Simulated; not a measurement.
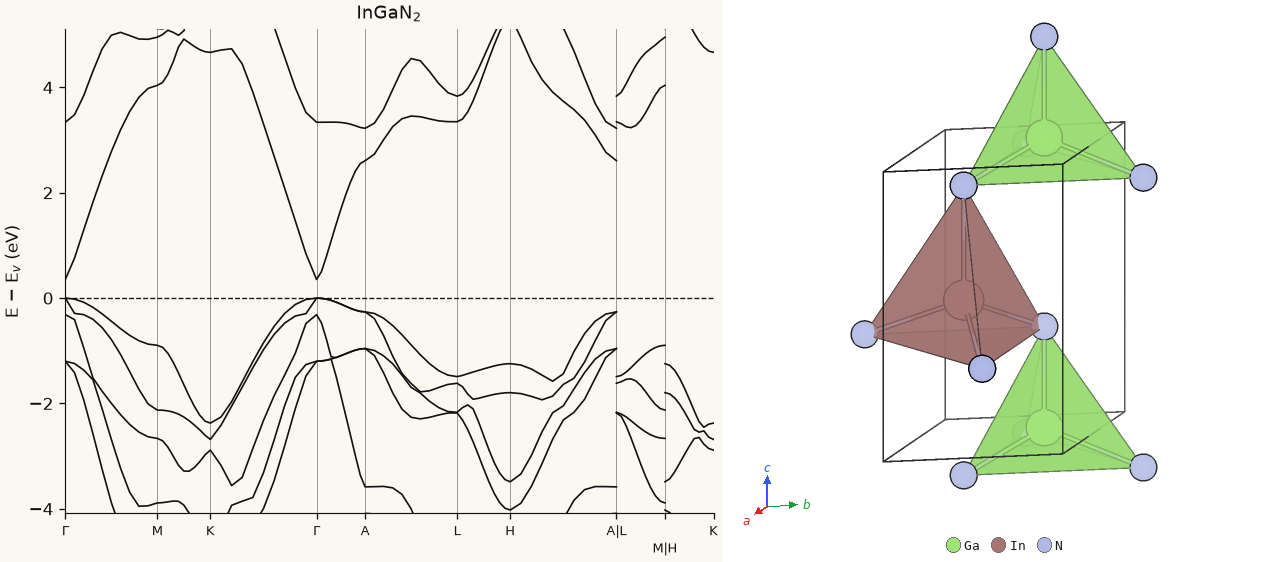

Band structure, beside the structure. Energies are counted from the top of the valence band.

System: InGaN₂ (ordered alloy on wurtzite lattice), space group P3m1, 4 atoms in the cell, relaxed with r2SCAN; a = 3.359 Å, c = 5.505 Å (hexagonal axes).

PBE, built-in PAW set, no spin polarisation, no spin-orbit coupling, 12×12×6 k mesh, 420 eV cutoff.

Read off the fundamental gap and say whether it is direct.

Answer. The material is gapped. The gap along this path is 0.35 eV and direct: both edges lie at Γ.

What are the direct gaps at K, Γ and M?

Answer. The direct gaps are 7.04 eV at K, 0.35 eV at Γ and 4.93 eV at M.

How many bands meet at the valence-band top?

Answer. Two bands meet at the valence-band top at Γ: it is doubly degenerate (spin aside).

LDA, GGA and most meta-GGA functionals understate gaps. The cell is at 5 GPa in this functional. The cell was built by a generator and needn't be a form met in nature.

Time and hardware: the PBE band structure behind this (4 atoms in its input) took 11 s of wall time on 2 threads of Intel Xeon Platinum 8375C (Ice Lake), with a peak memory of 0.47 GiB. The host was shared, so the time is rough. The program was a development build.
